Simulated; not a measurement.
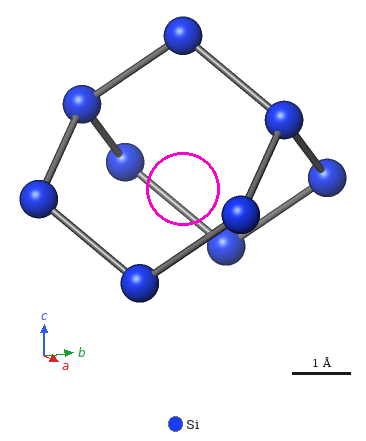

Perfect Si. A ball-and-stick model of the atoms within 3.3 Å of one point, seen slightly off an axis.

Computed with DFT, PBEsol, PAW, plane waves. Set-up: plane-wave cutoff 420 eV; k-point mesh 1 × 1 × 1; mesh shifted by (0.25, 0.25, 0.25); collinear spin. Fermi-Dirac smearing of 0.01 eV. A uniform background neutralises the charged cell. The axes drawn are those of the host's conventional cell.

An extra carbon atom is put between the host's atoms (an interstitial) at the ringed place, in charge state −1. The supercell has 64 sites, and the atoms are relaxed at the host's cell.

Question: Predict the relaxed surroundings of the defect.

Answer: The C atom starts at a place that has, in the undisturbed host, about 10 Si at 2.35 to 2.72 Å around it and ends with 3 Si at 1.77 to 1.82 Å. Of the host's atoms, a silicon atom moves furthest from its site, by 0.76 Å. The C atom itself moves about 1.66 Å from where it was put, the exact value depending on how a shift of the host is counted. The cell's net moment is 1.00 μB.

The relaxed defect, seen from the same direction:

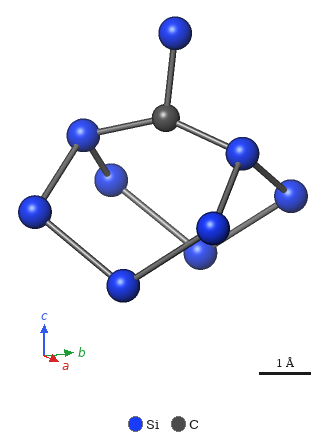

Limits of the set-up: the cell is charged, on a uniform background, and energies carry no finite-size correction.

The PBEsol relaxation behind this (65 atoms in its input) took 6.7 min of wall time on 7 threads of Arm Neoverse V2. Command: `dft run in.yaml --threads 7 --pin off --max-ram 26600MiB --runs-dir r --events-out ev --progress --plain`. The machine was shared, so the time is rough. The program was a development build.
